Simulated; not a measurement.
Geometry relaxation, with input and output: FeSi (part 2 of 2)

FeSi (Fd-3m, 4 atoms in the cell); DFT PBE, scalar-relativistic, plane waves, PAW, spin-polarised; cutoff 420 eV, 14×14×14 k-mesh, Gaussian smearing of 0.1 eV, collinear spins. The structure was made by a generator, so it may or may not be a known phase.

Geometry of the input (Å; fractional positions):
```
0.0000  2.8664  2.8664
2.8664  0.0000  2.8664
2.8664  2.8664  0.0000
Fe 0.2500  0.2500  0.2500
Fe 0.0000  0.0000  0.0000
Si 0.7500  0.7500  0.7500
Si 0.5000  0.5000  0.5000
```

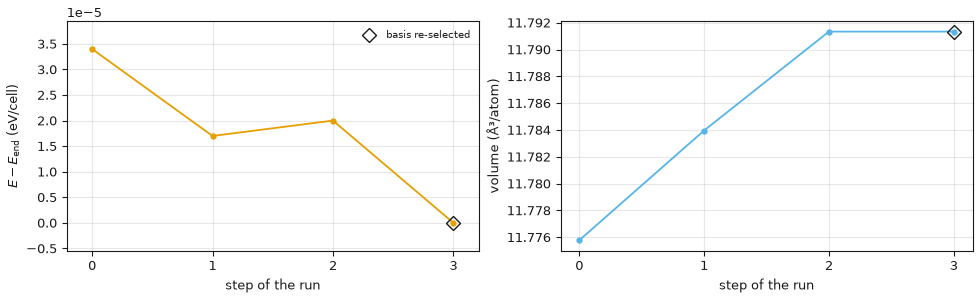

*Progress of the relaxation, step by step (the first geometry is step 0 here and step 1 in the log).*

Over 2 geometry steps the energy falls by next to nothing (0.0 meV per cell of the calculation). All forces vanish by symmetry, so only the cell relaxes. Pressure: 0.20 GPa at the start and 0.00 GPa at the end. No atom moves by more than 0.005 Å relative to the cell. Cell: a = b = c 5.733 → 5.735 Å (0.0 %). Volume +0.1 %. The space group stays Fd-3m (No. 227). A last SCF at the same geometry on a re-selected plane-wave basis shifts the energy by next to nothing (0.0 meV per cell of the calculation).

```
basis re-selected at this cell: Δ(F+E_penalty+E_count) = -1.939e-5 eV, ΔP = +0.001 GPa vs the last step (what re-selecting the basis moved, of the pressure what is left beyond the Pulay correction that the steps carried, after the strain that the cell walked since its last selection, with what the two solves' SCF thresholds leave and, on support functions, any second-order correction that the steps lacked; it is no measure of the basis error at this ecutwfc). This SCF's stress stands 7.44e-5 GPa from its target on what of the cell is left free (relax.cell.stress_tol is 5.00e-2 GPa) and its largest allowed force component is 3.76e-16 eV/Å (relax.f_tol is 1.00e-2 eV/Å): within both
SCF converged after 7 iterations
Magnetization: 3.5410 μB (21.7705 up, 18.2295 down)
Absolute magnetization: 3.9902 μB (∫|ρ↑−ρ↓|, with the PAW one-centre terms)
Spin contamination: 0.1288 ħ² per cell (⟨S²⟩ above its minimum at these occupations)
Per-site moments (μB) at R_I (Å): [(1.8599145254265186, 1.024437599211877), (1.8599145254265184, 1.0244375992118768), (-0.03680125540390613, 1.0244375992118768), (-0.03680125540390596, 1.0244375992118768)]
Free energy (F): -10232.373191 eV
Harris-Foulkes:  -10232.373191 eV  (|F-HF|=5.46e-12)
Internal energy: -10232.356176 eV  (E = F + TS)
E sigma→0 (E₀):  -10232.364684 eV
Entropy (-TS):   -0.017014 eV (-4.254 meV/atom)
Fermi energy:    16.202358 eV
--- Per-component energies (eV) ---
  E_band       = -436.261827
  E_kinetic    = 793.951150
  E_local      = -5525.562963  (includes V_loc(G=0)·N_el)
  E_nonlocal   = 487.565035
  E_hartree    = 2407.551436
  E_xc         = -350.273624
  E_vxc        = -402.736794  (∫ρ·V_xc dr)
  E_paw        = -3759.002697  (= ΣΔE_a)
  E_vpaw       = -604.583072  (= ΣTr[D̂ρ^β])
  E_aug_tail   = 0.001832  (compensation charges beyond the density's cutoff)
  E_ewald      = -4286.586347
  E_smearing   = -0.017014  (= −TS)
  E_closure    = -0.000000  (closes the sum)
  Σ components = -10232.373191   (vs F -10232.373191, Δ=0.00e0)
--- Forces (eV/Å), atoms counted from 1 ---
  atom   1  Fe     0.00000000     0.00000000     0.00000000
  atom   2  Fe    -0.00000000    -0.00000000    -0.00000000
  atom   3  Si    -0.00000000    -0.00000000    -0.00000000
  atom   4  Si     0.00000000     0.00000000     0.00000000
  max |Σ_I F_I| component: 1.97e-16 eV/Å
--- Stress (GPa, compression-positive) ---
       -0.000074       0.000000       0.000000
        0.000000      -0.000074       0.000000
        0.000000       0.000000      -0.000074
  P = ⅓ Tr σ = -0.0001 GPa (-0.001 kbar)
--- Band table (eV; the first three rows and the last of 208) ---
  k-point 0 ↑: bands = ["-72.0091", "-71.9484", "-38.1250", "-38.1250", "-38.1250", "-37.9900", "-37.9900", "-37.9900", "2.4139", "11.7676", "11.7676", "11.7676", "12.0927", "12.0927", "12.4695", "12.4695", "12.4695", "14.8178", "14.8178", "15.9256", "16.3747", "16.3747", "16.3747", "18.9617", "18.9617", "18.9617", "20.0144"]
  k-point 1 ↑: bands = ["-72.0085", "-71.9489", "-38.1257", "-38.1257", "-38.1247", "-37.9904", "-37.9893", "-37.9893", "2.4802", "11.4886", "11.5885", "11.5885", "12.2638", "12.2638", "12.4327", "12.4969", "12.4969", "14.8161", "14.8161", "15.6691", "16.4032", "16.4032", "16.8950", "18.5375", "18.9242", "18.9242", "20.3683"]
  k-point 2 ↑: bands = ["-72.0069", "-71.9506", "-38.1278", "-38.1278", "-38.1240", "-37.9914", "-37.9873", "-37.9873", "2.6774", "10.7611", "11.3193", "11.3193", "12.3655", "12.4898", "12.4898", "12.5991", "12.5991", "14.8098", "14.8098", "15.5645", "16.4807", "16.4807", "17.1570", "18.3480", "18.7572", "18.7572", "20.8767"]
  k-point 103 ↓: bands = ["-69.8184", "-69.8184", "-36.0550", "-36.0550", "-35.9514", "-35.9514", "-35.8469", "-35.8469", "6.3266", "6.3266", "9.5936", "9.5936", "13.5350", "13.5350", "14.5202", "14.5202", "15.2040", "15.2040", "16.3951", "16.3951", "16.6326", "16.6326", "19.2778", "19.2778", "20.3405", "20.3405", "23.6841"]
--- Relaxed structure (3 steps of the walk, 3 accepted, 1 SCFs on fresh bases) ---
  F+E_penalty+E_count = -10232.37319080 eV   max|allowed force component| = 3.764e-16 eV/Å   (the final SCF, on the basis selected at the relaxed cell)
  cell:  # Å, volume = 47.1653 Å³
    - [1.259412755396361e-34, 2.8676815693233997, 2.8676815693233997]
    - [2.8676815693233997, 5.573063160979551e-35, 2.8676815693233997]
    - [2.8676815693233997, 2.8676815693233997, 3.199535368312368e-35]
  atoms:
    - { symbol: Fe, position: [0.25, 0.25, 0.25] }
    - { symbol: Fe, position: [1.9330068428261607e-34, -1.6355538776481136e-34, -2.850736726566664e-34] }
    - { symbol: Si, position: [0.75, 0.75, 0.75] }
    - { symbol: Si, position: [0.5, 0.5, 0.5] }
--- Löwdin populations: 4 sites ---
  site symbol       q [e]    m [muB]
     0     Fe     15.6100     1.8717
     1     Fe     15.6100     1.8717
     2     Si      4.1128    -0.0541
     3     Si      4.1128    -0.0541
  spilling = 0.013860 (of n_electrons = 40.000000)
```

File populations.tsv
```
# site	symbol	l	j	q_up	q_dn
# orbitals = lowdin
# n_electrons = 40.000000
# spilling = 0.013860
0	Fe	0_3S	-	0.988453	0.988942
0	Fe	0_4S	-	0.277408	0.294479
0	Fe	1_3P	-	2.997103	2.996848
0	Fe	2_3D	-	4.477864	2.588870
1	Fe	0_3S	-	0.988453	0.988942
1	Fe	0_4S	-	0.277408	0.294479
1	Fe	1_3P	-	2.997103	2.996848
1	Fe	2_3D	-	4.477864	2.588870
2	Si	0_3S	-	0.635641	0.625292
2	Si	1_3P	-	1.393716	1.458179
3	Si	0_3S	-	0.635641	0.625292
3	Si	1_3P	-	1.393716	1.458179
```

Trajectory as extended XYZ (Å, eV, eV/Å), 4 frames, from step=1 to step=4
```
4
Lattice="0.0000 2.8664 2.8664 2.8664 0.0000 2.8664 2.8664 2.8664 0.0000" Properties=species:S:1:pos:R:3:forces:R:3 step=1 energy=-10232.37316 pressure_GPa=0.20
Fe    1.4332    1.4332    1.4332    0.0000   0.0000   0.0000
Fe    0.0000    0.0000    0.0000    0.0000   0.0000   0.0000
Si    4.2996    4.2996    4.2996    0.0000   0.0000   0.0000
Si    2.8664    2.8664    2.8664    0.0000   0.0000   0.0000
4
Lattice="0.0000 2.8671 2.8671 2.8671 0.0000 2.8671 2.8671 2.8671 0.0000" Properties=species:S:1:pos:R:3:forces:R:3 step=2 energy=-10232.37317 pressure_GPa=0.09
Fe    1.4335    1.4335    1.4335    0.0000   0.0000   0.0000
Fe    0.0000    0.0000    0.0000    0.0000   0.0000   0.0000
Si    4.3006    4.3006    4.3006    0.0000   0.0000   0.0000
Si    2.8671    2.8671    2.8671    0.0000   0.0000   0.0000
4
Lattice="0.0000 2.8677 2.8677 2.8677 0.0000 2.8677 2.8677 2.8677 0.0000" Properties=species:S:1:pos:R:3:forces:R:3 step=3 energy=-10232.37317 pressure_GPa=-0.00
Fe    1.4338    1.4338    1.4338    0.0000   0.0000   0.0000
Fe    0.0000    0.0000    0.0000    0.0000   0.0000   0.0000
Si    4.3015    4.3015    4.3015    0.0000   0.0000   0.0000
Si    2.8677    2.8677    2.8677    0.0000   0.0000   0.0000
4
Lattice="0.0000 2.8677 2.8677 2.8677 0.0000 2.8677 2.8677 2.8677 0.0000" Properties=species:S:1:pos:R:3:forces:R:3 step=4 energy=-10232.37319 pressure_GPa=-0.00
Fe    1.4338    1.4338    1.4338    0.0000   0.0000   0.0000
Fe    0.0000    0.0000    0.0000    0.0000   0.0000   0.0000
Si    4.3015    4.3015    4.3015    0.0000   0.0000   0.0000
Si    2.8677    2.8677    2.8677    0.0000   0.0000   0.0000
```

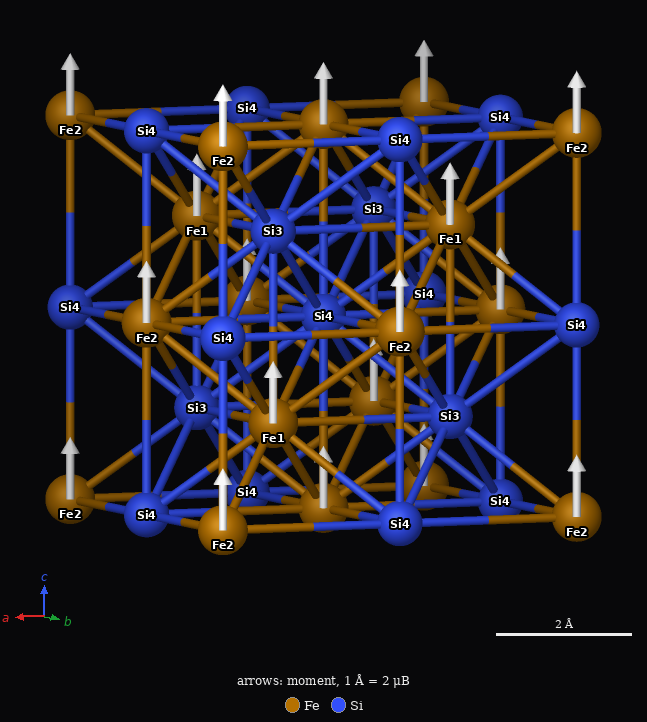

*Magnetic moments of the sites as white arrows (ball-and-stick view of the cell 4 times as large as that of the calculation, set on its symmetry axes, seen at an oblique angle; atoms are numbered from 1 in the order of the input); small moments hardly show. The run is collinear, so the axis drawn is arbitrary.*

Site moments: Fe1, Fe2 (1.86 μB). They are counted near the atoms and needn't add up to the moment of the cell.

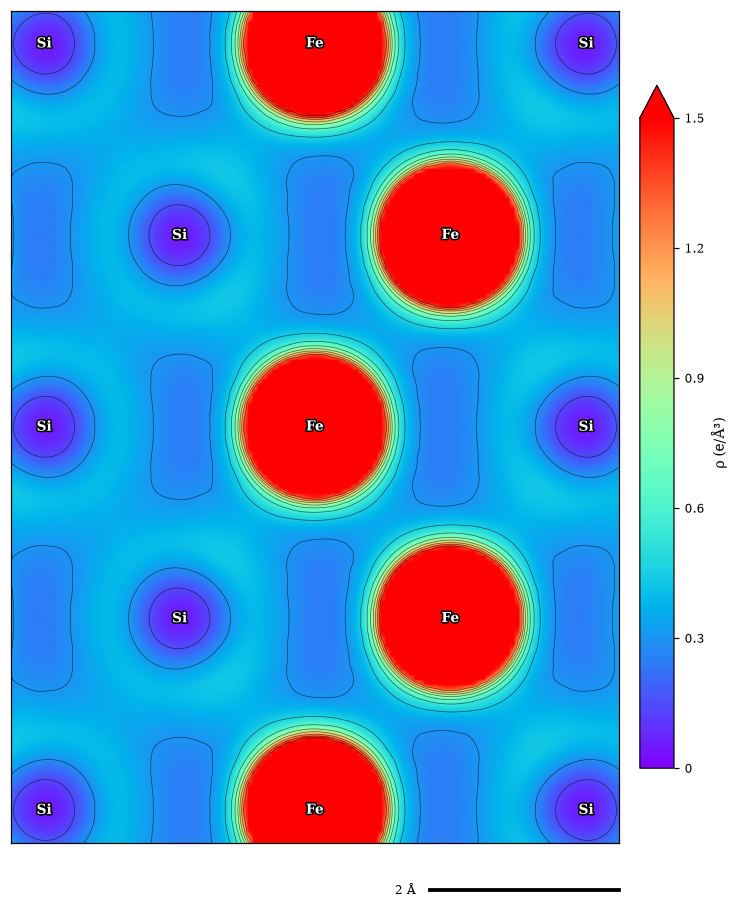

*Valence charge density (pseudo) on the (011) plane of the conventional cell.*

Atoms in the plane: Fe and Si. Fe–Fe (2.48 Å): ρ is about 0.35 e/Å³ halfway. Fe–Si (2.48 Å): the density is about 0.38 e/Å³ at the midpoint. Si–Si (2.48 Å): ρ at the midpoint is about 0.36 e/Å³, a local maximum along the line. Fe–Si (2.87 Å): the density is about 0.25 e/Å³ at the midpoint. Away from the nuclei the density in this plane falls to 0.24 e/Å³ at its lowest. The plotted fields are those of the smooth pseudo-waves, so they aren't physical inside the PAW spheres.

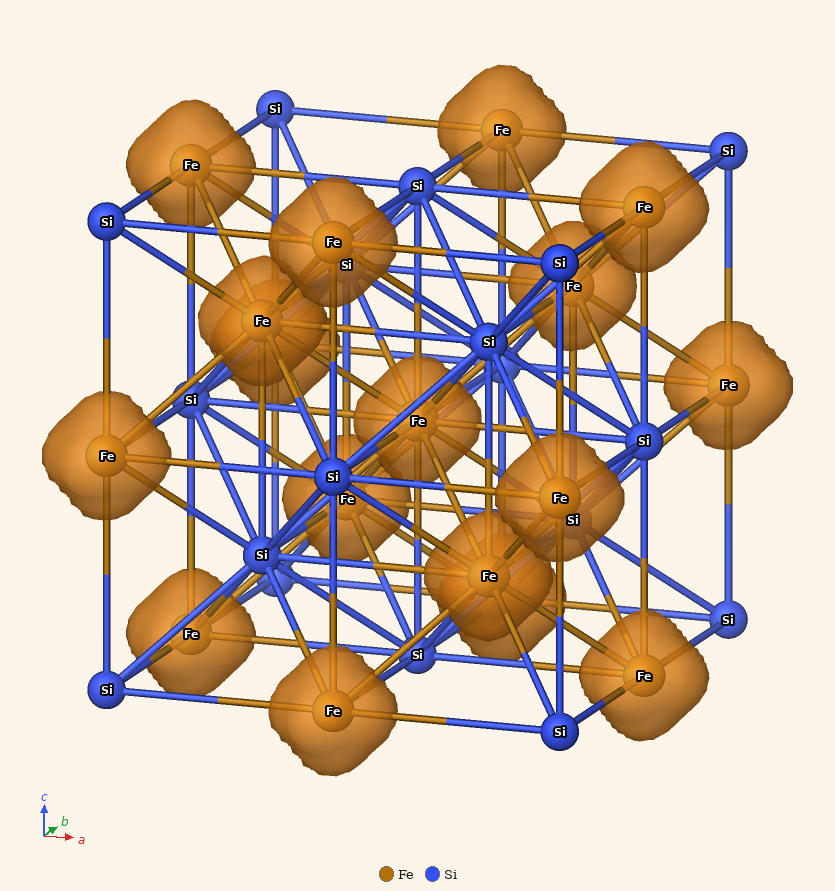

*Isosurface of the spin density at +0.3 e/Å³ (orange), seen slightly off an axis. Sticks mark near contacts. The outline is the cell set on symmetry axes.*

The cell of the calculation (4 atoms) carries 3.5 μB net.

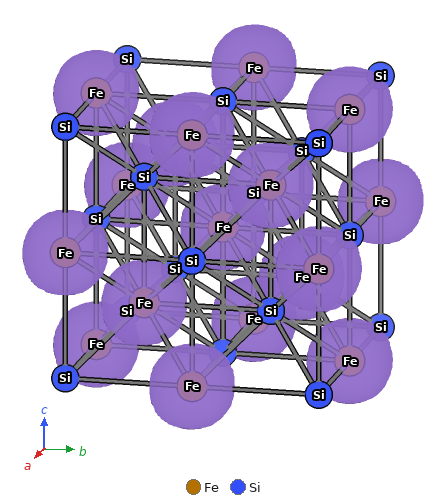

*Isosurface of the valence electron density at 0.5 e/Å³ (purple), seen slightly off an axis. Sticks mark near contacts. The outline is the cell set on symmetry axes.*

At this value the density breaks into separate islands; it holds about 70 % of the electrons treated as valence (semicore included). It is pinched off along the Fe–Fe (2.48 Å), Fe–Si (2.48 Å), Si–Si (2.48 Å) and Fe–Si (2.87 Å) contacts. On the grid the lowest density along these lines, outside the cores, is 0.36 e/Å³ (Fe–Fe, 2.48 Å), 0.38 e/Å³ (Fe–Si, 2.48 Å), 0.36 e/Å³ (Si–Si, 2.48 Å) and 0.25 e/Å³ (Fe–Si, 2.87 Å).

The PBE cell relaxation behind this (4 atoms in its input) took 77 s of wall time on one thread of Arm Neoverse V1, with a peak memory of 0.5 GiB. The command was `dft run input.yaml --threads 1 --pin off --max-ram 2560MiB --backend cpu --events-out ev --progress --plain --runs-dir out`. The host was shared with other jobs. The program was a development build.
